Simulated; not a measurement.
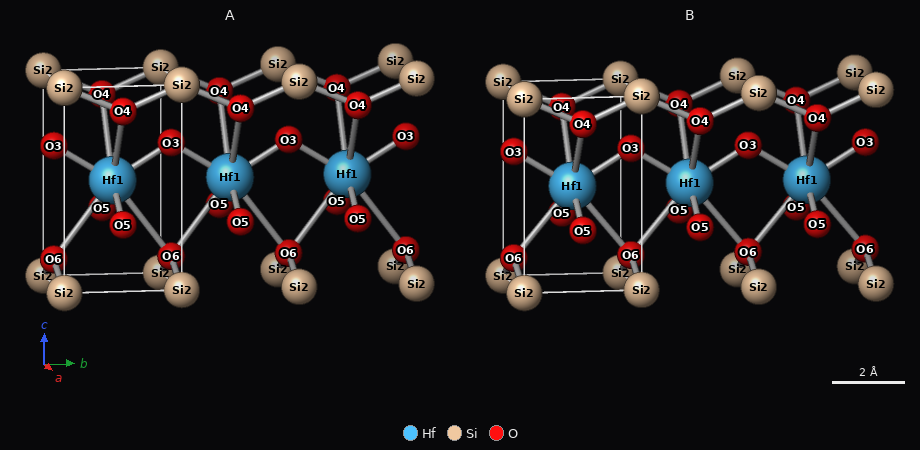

Two geometries of solid HfSiO4 (built on the tetragonal host type), drawn at one scale. One is the start of a relaxation, the other its converged end. Style: ball-and-stick. Shown: the cell of the calculation, repeated 1 × 3 × 1 with one cell outlined, slightly off an axis.

Theory: DFT, PBEsol, plane waves, PAW. Settings: plane-wave cutoff 420 eV; k-point mesh 8 × 8 × 4; occupations fermi dirac; smearing width 0.02 eV; no spin polarisation; cell and atoms relaxed; force threshold 0.005 eV/Å.

**Which of the two is the end point?**

Structure B is the relaxed one. After 7 accepted moves (10 points after the start) the energy has fallen by 13.6 meV per atom. The largest force component goes from 0.12 to 0.00098 eV/Å. Pressure: −6.39 GPa at the start and −0.01 GPa at the end. The SCF was repeated 3 times at an unchanged geometry on a basis and grid sized afresh for the cell, which shifted the energy by 2.0 meV per atom at most. The largest moves relative to the cell, 0.075 Å, are those of O4 and O6. O6 goes along +c. Hf and Si stay in place. Cell: a = b 3.316 → 3.310 Å (−0.2 %), c 5.769 → 5.447 Å (−5.6 %). Volume −5.9 %. Some distances before and after: Hf1–O4 2.738 → 2.582 Å, Si2–O4 1.802 → 1.814 Å, Hf1–Hf1 3.316 → 3.310 Å, Hf1–O3 1.943 → 1.938 Å. Among the angles between lasting bonds that change: Hf1–O6–Hf1 74.5° → 79.7°, Si2–O6–Si2 133.9° → 131.7°, O4–Si2–O4 133.9° → 131.7°. The space group stays P-4m2 (No. 115).

The PBEsol relaxation behind this (6 atoms in its input) took 23 s of wall time on 4 threads of Arm Neoverse V1, with a peak memory of 0.4 GiB. Launch command: `dft run input.yaml --threads 4 --pin off --max-ram 6451MiB --backend cpu --events-out ev --progress --plain --runs-dir out`. The machine was shared with other jobs. The program was a development build.
